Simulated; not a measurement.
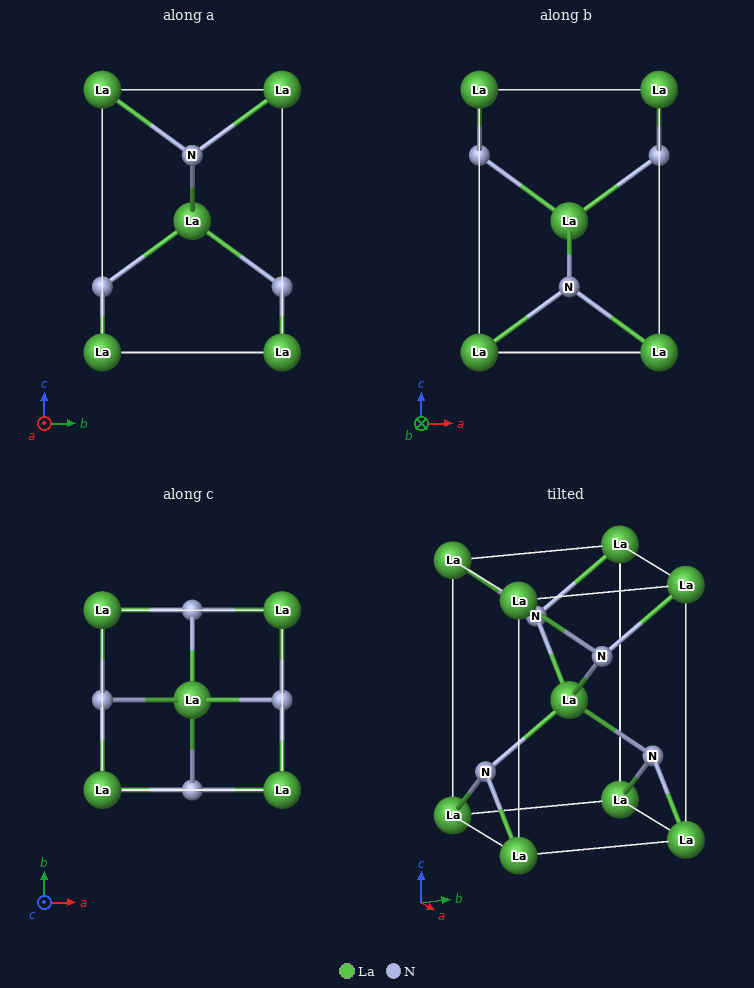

An orthographic ball-and-stick view of the structure, along the a axis, along the b axis, along the c axis and slightly off an axis. The parallelepiped is the conventional unit cell.

Lattice parameters: a = 3.9632 Å, b = 3.9632 Å, c = 5.7925 Å, α = 90.000°, β = 90.000°, γ = 90.000°.

Q: Convert the drawing into a CIF in P1 with every atom of the cell.

A:
```cif
data_structure
_symmetry_space_group_name_H-M 'P 1'
_symmetry_Int_Tables_number 1
_cell_length_a 3.9632
_cell_length_b 3.9632
_cell_length_c 5.7925
_cell_angle_alpha 90.000
_cell_angle_beta 90.000
_cell_angle_gamma 90.000
_cell_volume 90.98
loop_
_atom_site_label
_atom_site_type_symbol
_atom_site_fract_x
_atom_site_fract_y
_atom_site_fract_z
_atom_site_occupancy
La1 La 0.0000 0.0000 0.0000 1
N1 N 0.5000 0.0000 0.2500 1
La2 La 0.5000 0.5000 0.5000 1
N2 N 0.0000 0.5000 0.7500 1
```

The model was built from a structure type filled with these elements by a generator (whether the compound takes this form wasn't checked). The cell was then strained or its atoms displaced on purpose. The program was used for an electronic-structure calculation on it.

The r2SCAN single point behind this (2 atoms in its input) took 5.8 s of wall time on 4 threads (processor not recorded). Command: `dft run input.yaml --threads 4 --pin off --max-ram 3686MiB --backend cpu --events-out ev --progress --plain --runs-dir out`. The program was a development build.
